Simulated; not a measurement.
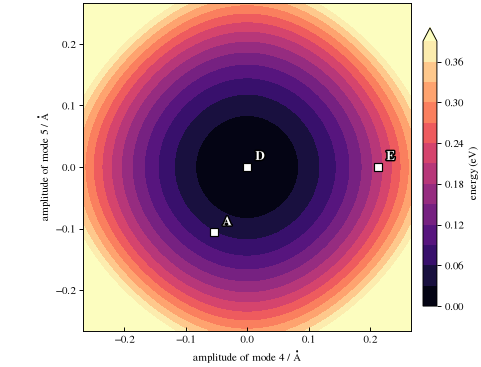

YbPd (Pm-3m, No. 221; 2 atoms in the cell). 
- The energy is mapped over two normal modes frozen in (zone-centre modes of the 2-atom cell of this scan).
- Coordinates scanned: (1) amplitude of mode 4 (116 cm⁻¹), largest displacement; (2) amplitude of mode 5 (116 cm⁻¹), largest displacement.
- Nothing is relaxed (the cell and all other modes fixed).
- The scan uses an 11 × 11 grid; 21 points were computed and 100 follow by symmetry.
- Points are written as (first, second).
- All energies are given in eV per cell relative to the lowest grid point.
- The calculation used DFT PBEsol, scalar-relativistic, plane waves, PAW. Settings: cutoff 420 eV, k-mesh 14×14×14, gaussian smearing 0.15 eV, no spin polarisation.

The picture shows filled contours, one colour for all values above the top of the scale, lettered points. Between grid points the surface is interpolated.

Question: Is A the lowest point of the computed grid?

Answer: No. A lies 0.061 eV above the lowest grid point, which is at (0.000 Å, 0.000 Å).

Question: Rank the lettered points by energy, lowest first.

Answer: D (0.000 eV), A (0.061 eV), E (0.195 eV).

Cost: the run behind this (2 atoms in its input) took 14 min on 2 threads of Arm Neoverse V1. Launch command: `dft run input.yaml --threads 2 --pin off --max-ram 5120MiB --backend cpu --events-out ev --progress --plain --runs-dir out`. The host was shared, and the program was a development build.
